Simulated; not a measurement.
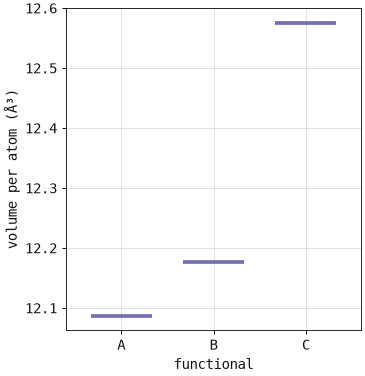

The plot gives the computed volume per atom by functional for SnO₂. The labels are replaced by letters. In alphabetical order the cases are: PBE; PBEsol; r2SCAN.

How it was computed, with an electronic-structure code: relaxed lattice of one prototype by several density functionals, zero stress, symmetry kept, spin-unpolarised plane waves.

| setting | value |
| --- | --- |
| prototype | rutile host |
| atoms in cell | 6 |
| periodic directions | 3 |

Which letter stands for which functional?

A: r2SCAN (12.1 Å³); B: PBEsol (12.2 Å³); C: PBE (12.6 Å³).

Timing: 3 timed runs behind this (inputs of 6 atoms) took 14 to 23 s of wall time each, on 2 threads of AMD EPYC 7R13 (Zen 3). The machines were shared with other jobs. The program was a development build.
